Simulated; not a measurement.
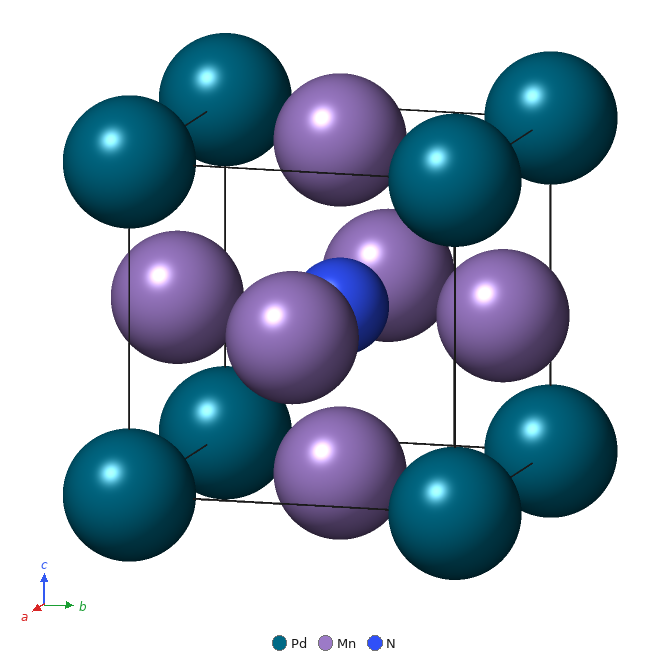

Drawn in the spheres-only manner and seen slightly off an axis. The box is the simulation cell; atoms on or close to its faces, edges and corners are drawn wherever they repeat.

Input used:
```yaml
crystal:
  lattice:
    - [3.9075758, 0.0, 0.0]
    - [0.0, 3.9075758, 0.0]
    - [0.0, 0.0, 3.9075758]
  atoms:
    - { symbol: Pd, position: [0.0, 0.0, 0.0] }
    - { symbol: Mn, position: [0.0, 0.5, 0.5], spin: -3.46 }
    - { symbol: Mn, position: [0.5, 0.0, 0.5], spin: 3.41 }
    - { symbol: Mn, position: [0.5, 0.5, 0.0], spin: -3.46 }
    - { symbol: "N", position: [0.5, 0.5, 0.5] }
kpoints:
  mp_grid: { grid: [3, 3, 3], shift: [0, 0, 0] }
magnetization:
  spin_polarized: true
scf:
  occupations: { method: fermi_dirac }
hamiltonian:
  pseudopotentials: { kind: paw }
  xc: hse06
basis:
  ecutwfc: 420
  fft_grid_basis: typed
output:
  forces: true
  stress: true
  eigenvalues: true
  bader: true
  populations: true
  elf: true
  write_potential: true
  volumetric_format: npy
  dos:
    e_range: [-12, 8]
    de: 0.05
    projected: { site_lists: { Mn: [Mn], "N": ["N"], Pd: [Pd] } }
```

Method used: DFT, PAW plane waves, HSE06. It ran with a 420 eV plane-wave basis, 3×3×3 k-points, Fermi-Dirac smearing of 0.1 eV, collinear spins. The state is ferrimagnetic. The pressure of the cell is 19 GPa.

Question: State the Bader charges by element.

Answer: Mn +0.96 e; Pd -1.18 e; N -1.68 e.

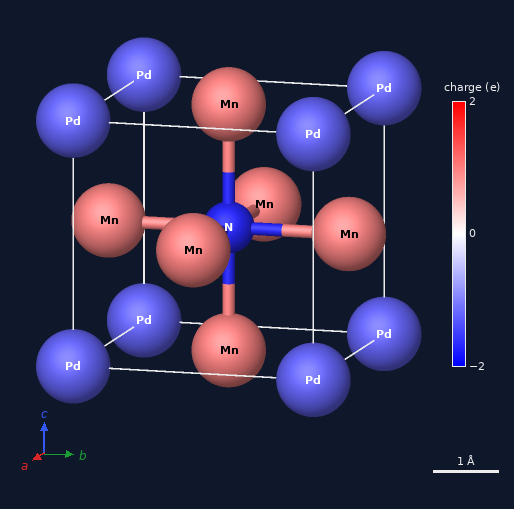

The atoms coloured by those charges.

What is drawn is a generated cell, made by putting these elements into a known structure type (the compound may or may not exist in this form); it hasn't been relaxed. An electronic-structure calculation with the program was run on it.

At this level of theory the cell isn't at rest (compressed, at 19 GPa), so its distances can differ from those at equilibrium, the more so the softer the solid, and its magnetic state may change on relaxation.

The run behind this (5 atoms in its input) took 35 s on 2 threads (processor not recorded). The program was a development build.
